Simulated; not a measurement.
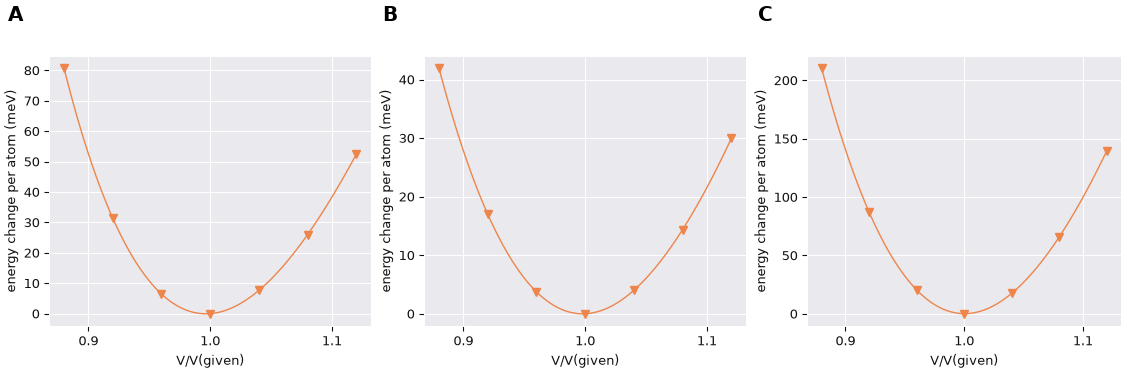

Each panel shows the energy change per atom against V/V(given) for one of these solids: Ag, Im-3m (No. 229), 18.6 Å³/atom; Mg, P6/mmm (No. 191), 23.9 Å³/atom; Mo, Fm-3m (No. 225), 16.2 Å³/atom.

Calculation: plane-wave DFT, scalar-relativistic PAW made under PBE with cores redone for the functional, no dispersion; the given relaxed cell is scaled uniformly, energy at zero smearing counts from the unscaled cell, pressure at the given Fermi-Dirac smearing is positive in compression. Level: revPBE, no spin polarisation.

**Match the panels to the solids.**

A is Ag (energy change per atom from 0.00 meV to 80.64 meV, V0 18.57 Å³/atom, B0 76.8 GPa); B is Mg (energy change per atom from 0.00 meV to 41.90 meV, V0 23.87 Å³/atom, B0 32.6 GPa); C is Mo (energy change per atom from 0 meV to 210 meV, V0 16.2 Å³/atom, B0 232 GPa).

Cost: 21 timed runs behind this (revPBE equation of state) took 0.63 to 3.1 s of wall time each (median 0.89 s), on 2 threads of Arm Neoverse V1 (where recorded). Some hosts were shared with other jobs. The program was a development build.
